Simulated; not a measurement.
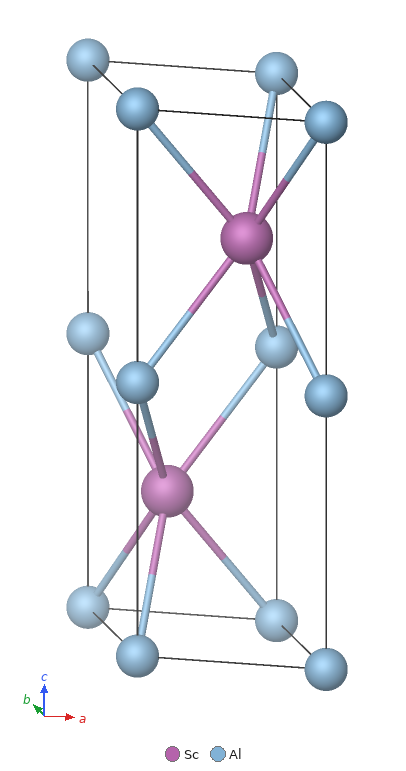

Structure drawing (ball-and-stick), viewed slightly off an axis. The wireframe shows the conventional unit cell. Cell: a = 3.21 Å, b = 3.21 Å, c = 9.28 Å, α = 90.00°, β = 90.00°, γ = 120.00°.

Its origin is a structure type filled with these elements by a generator (whether the compound takes this form wasn't checked). Earlier steps of the study may have refined or changed the cell and positions. An electronic-structure calculation with the program was run on it.

### What is this?

The material is ScAl. The symmetry is that of P6_3/mmc (No. 194), on a primitive hexagonal lattice. The structure is of the kind named nickel arsenide (NiAs) type. Atoms per cell: 4 (2 Sc, 2 Al). The coordination shell of Sc holds six Sc and six Al in a distorted anticuboctahedral arrangement (about 3.2 Å to Sc, 3.0 Å to Al). Al is linked to six Sc at about 3.0 Å. The bonds build a three-dimensional framework.

Run with DFT PBE, scalar-relativistic, plane waves, PAW and these settings: plane-wave cutoff 420 eV, an 18×18×6 k-point grid, Gaussian smearing of 0.1 eV, no spin polarisation.

### Is it conducting or gapped at this level?

No gap: in this calculation bands cross the Fermi level.

### How are the electrons shared out in a Bader analysis?

Sc +1.07 e; Al -1.07 e.

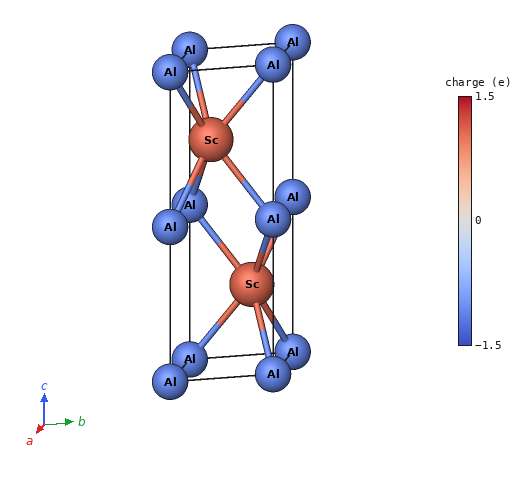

The atoms coloured by those charges. The run's cell of 4 atoms is drawn.

### Do the forces and the stress vanish for this geometry?

Yes. All forces vanish to within 0.01 eV/Å. The pressure is 0.0 GPa, close to zero.

Timing: the PBE single point behind this (4 atoms in its input) took 98 s of wall time on one thread of Intel Xeon Platinum 8259CL (Skylake/Cascade Lake), with a peak memory of 0.64 GiB. The command was `dft run input.yaml --threads 1 --pin off --max-ram 2560MiB --backend cpu --events-out ev --progress --plain --runs-dir out`. The host was shared, and the program was a development build.
